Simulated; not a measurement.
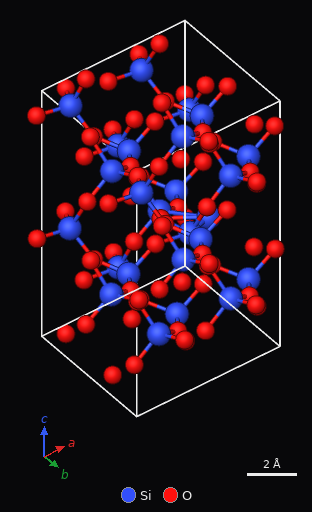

Starting structure of a defect cell of composition Si25O48 (cell charge +3). The picture is a ball-and-stick view of the cell of the calculation (origin shifted), seen from a free direction.

Method: DFT, PBEsol, PAW, plane waves.

Settings: plane-wave cutoff 420 eV; k-point mesh 1 × 1 × 1; mesh shifted by (0.25, 0.25, 0.25); collinear spin; atoms relaxed in a fixed cell; force threshold 0.03 eV/Å; at most 80 steps.

```
Si O
1.0
     9.90164    0.00000    0.00000
    -4.95082    8.57507    0.00000
     0.00000    0.00000   10.88588
Si O
25 48
Direct
  0.22929 0.99901 0.16700
  0.23254 0.99934 0.66729
  0.23534 0.50038 0.16670
  0.23102 0.49834 0.66745
  0.73254 0.99937 0.16485
  0.73848 0.00390 0.66767
  0.73280 0.50271 0.16673
  0.73382 0.50061 0.66670
  0.00064 0.23883 0.33750
  0.99857 0.23445 0.83310
  0.99471 0.73356 0.33282
  0.00045 0.73344 0.83124
  0.50045 0.23730 0.33459
  0.49711 0.23389 0.83576
  0.49741 0.73017 0.33302
  0.49440 0.73547 0.83482
  0.26419 0.26511 0.00021
  0.26670 0.26830 0.50083
  0.26201 0.76646 0.99836
  0.26794 0.76613 0.49905
  0.76618 0.26460 0.00088
  0.76414 0.26637 0.50204
  0.76583 0.76588 0.99633
  0.76207 0.76393 0.49820
  0.53849 0.37641 0.43461
  0.20380 0.13280 0.10573
  0.20661 0.13124 0.60848
  0.20741 0.63446 0.10874
  0.20615 0.63117 0.61152
  0.70035 0.12706 0.10764
  0.70444 0.13240 0.60616
  0.70678 0.63285 0.10661
  0.70384 0.63308 0.60832
  0.36793 0.07301 0.27430
  0.36609 0.07027 0.77222
  0.36980 0.57433 0.27450
  0.36915 0.57377 0.77223
  0.86746 0.07465 0.27060
  0.87000 0.07525 0.77357
  0.87206 0.57456 0.27416
  0.86779 0.57465 0.77625
  0.31541 0.20915 0.43726
  0.42662 0.29207 0.93812
  0.42890 0.79583 0.44169
  0.43292 0.79972 0.93829
  0.92858 0.29536 0.43890
  0.92407 0.29293 0.93920
  0.92560 0.79256 0.44102
  0.92774 0.79420 0.94276
  0.13401 0.20231 0.39338
  0.13240 0.20725 0.89323
  0.13502 0.70662 0.39305
  0.12869 0.70249 0.89320
  0.63842 0.20749 0.39180
  0.62895 0.20678 0.88993
  0.63458 0.70864 0.39384
  0.63713 0.71000 0.89334
  0.07037 0.36542 0.22816
  0.07045 0.36512 0.72834
  0.07609 0.86781 0.22730
  0.07333 0.86908 0.72873
  0.56759 0.36702 0.22692
  0.57478 0.36885 0.72760
  0.57166 0.86719 0.22813
  0.57565 0.86777 0.72835
  0.29248 0.42380 0.05564
  0.29227 0.42510 0.55917
  0.29257 0.92650 0.05770
  0.29327 0.92416 0.56271
  0.79161 0.42450 0.05626
  0.79388 0.42793 0.56112
  0.79425 0.92480 0.06204
  0.79567 0.92640 0.55740
```

> What does the optimiser find from here?

The atom that moves furthest is O42 (1.20 Å along [1 1 0]). Largest moves by element: O 1.20 Å, Si 1.07 Å. The cell stays as it was. Among the contacts that change: Si25–O56 2.965 → 1.790 Å, Si25–O33 2.925 → 1.810 Å, Si13–Si25 1.645 → 2.697 Å, Si24–Si25 3.407 → 2.515 Å. New near contacts form, among them: Si24–Si25 (3.41 → 2.51 Å), Si25–O33 (2.92 → 1.81 Å), Si25–O56 (2.97 → 1.79 Å). Near contacts open, among them: Si13–Si25 (1.64 → 2.70 Å). Among the angles between lasting bonds that change: O42–Si18–O67 146.9° → 99.0°, Si18–O42–Si25 99.1° → 130.2°, O33–Si24–O56 110.3° → 82.9°. The energy falls by 27.977 eV per cell of the calculation in 15 geometry steps. The largest force component goes from 52 to 0.022 eV/Å.

After the run, drawn alike:

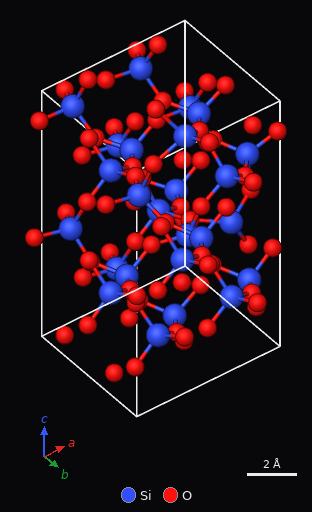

Limits of the set-up: the cell is charged, on a uniform background, and energies carry no finite-size correction.

Time and hardware: the run behind this (73 atoms in its input, 3 SCF iterations) took 24 s on one NVIDIA GB300 GPU, with 8 threads of Arm Neoverse V2. Launch command: `dft run in.yaml --threads 8 --pin off --max-ram 118750MiB --runs-dir r --events-out ev --progress --plain --backend cuda --devices 0,`. The host was shared, so the time is rough. The program was a development build.
